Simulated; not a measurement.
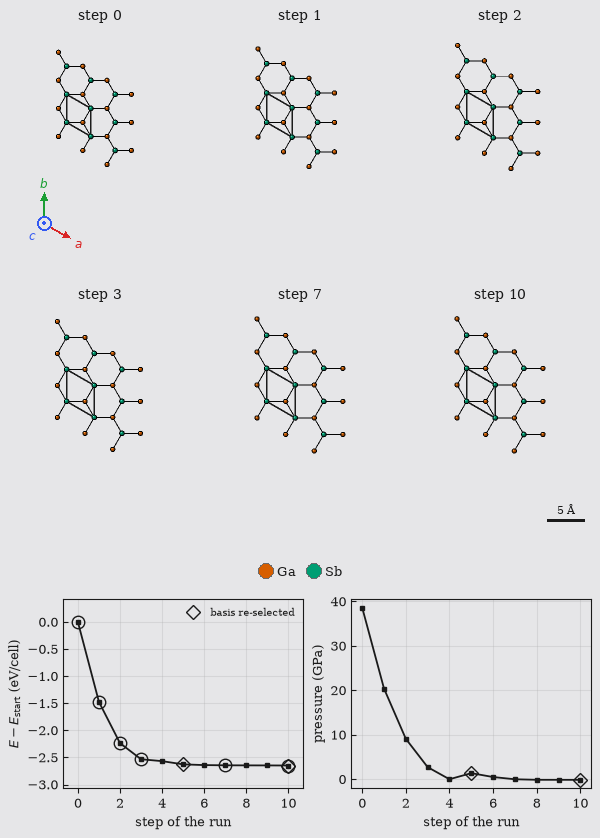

Frames of a relaxation of crystalline GaSb (a generated structure, set up in P-6m2) (coarse preliminary run), marked on the history of the run. A ball-and-stick model of the cell of the calculation, repeated 2 × 2 × 1 with one cell outlined, seen along the c axis.

Level of theory: DFT PBE, scalar-relativistic, plane waves, PAW. Set-up: plane-wave cutoff 420 eV; k-point mesh 6 × 6 × 4; occupations gaussian; smearing width 0.1 eV; no spin polarisation; cell and atoms relaxed; force threshold 0.04 eV/Å; at most 70 steps.

What happens along the run?

Answer. No atom moves by more than 0.005 Å relative to the cell. The volume changes by +61.5 %, with a = b 3.801 → 4.479 Å (+17.8 %), c 4.465 → 5.194 Å (+16.3 %). Some distances before and after: Ga–Sb 2.195 → 2.586 Å. The space group stays P-6m2 (No. 187). Over 8 accepted moves (10 points after the start) the energy falls by 2.648 eV per cell of the calculation. All forces vanish by symmetry, so only the cell relaxes. Pressure: 38.61 GPa at the start and −0.13 GPa at the end. The SCF was repeated twice at an unchanged geometry on a basis and grid sized afresh for the cell, which shifted the energy by 59.2 meV per cell of the calculation at most. Cost: 57 s on 1 thread of Intel(R) Xeon(R) Processor @ 2.70GHz (shared host), peak memory 0.4 GiB. Energy changes below include the shifts from bases selected anew. From step 0 to 1: volume +10.2 %, energy −1.475 eV per cell of the calculation. From step 1 to 2: volume +11.0 %, energy −0.760 eV per cell of the calculation. From step 2 to 3: volume +13.0 %, energy −0.297 eV per cell of the calculation. From step 3 to 7: volume +12.1 %, energy −0.112 eV per cell of the calculation. From step 7 to 10: volume +4.2 %, energy −3.6 meV per cell of the calculation.
